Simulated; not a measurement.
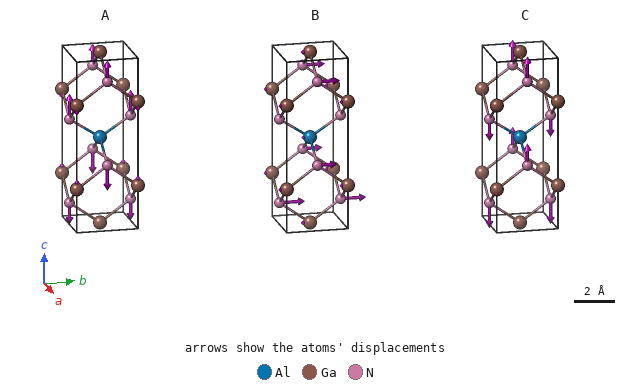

Modes of a crystal of AlGa3N4 (a generated structure), space group P-4m2 (No. 115), at the zone centre (one member of each degenerate set). The purple arrows are the displacements of the atoms (eigenvector over the root of the mass), of arbitrary overall length and sign. A ball-and-stick model of the cell of the calculation, seen slightly off an axis.

The calculation used DFT PBE, scalar-relativistic, plane waves, PAW.

Frequencies are those without the non-analytic (LO–TO) term.

> Give the symmetry species and the selection rules of each.

A is A₁, Raman-active by symmetry (691 cm⁻¹). B is E, infrared- and Raman-active by symmetry (530 cm⁻¹). C is A₁, Raman-active by symmetry (659 cm⁻¹).

Cost: a run of the PBE phonon calculation behind this took 40 min (wall time) on one thread of Intel Xeon Platinum 8259CL (Skylake/Cascade Lake), with a peak memory of 2 GiB. The host was shared with other jobs. The program was a development build.
